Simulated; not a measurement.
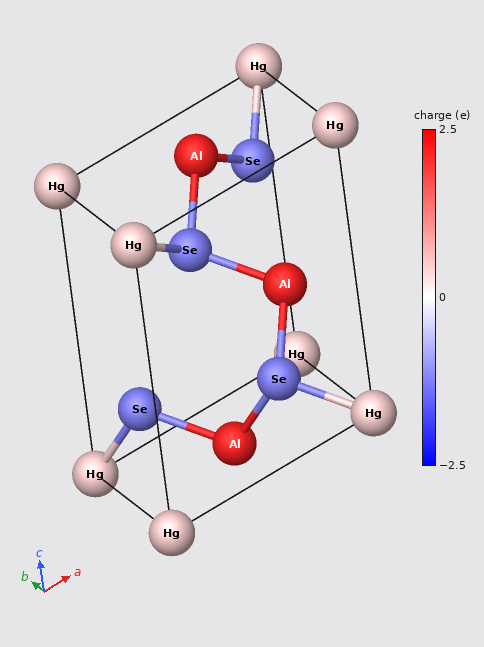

This ball-and-stick model is shown slightly off an axis. The simulation cell is outlined; an atom on or near a face, edge or corner is repeated at each equivalent position. The atoms of this Al2HgSe4 cell are coloured by their Bader charge.

Level of theory and settings: unnamed code, DFT, PAW plane waves, r2SCAN, plane waves up to 500 eV, k-points on a 5×5×5 grid, Fermi-Dirac smearing of 0.1 eV, no spin polarisation.

> What charges do the elements carry?

Most positive: Al; most negative: Se. Charges: about Al +2.1 e; Hg +0.4 e; Se -1.2 e.

Provenance: a generated cell, made by putting these elements into a known structure type (the compound may or may not exist in this form); not relaxed. It was run through an electronic-structure code as a DFT input.

At this level of theory the cell isn't at rest (force components up to 1.5 eV/Å), so its distances can differ from those at equilibrium, the more so the softer the solid.

Cost: the run behind this (7 atoms in its input) took 3.5 min of wall time on one thread (processor not recorded). The program was a development build.
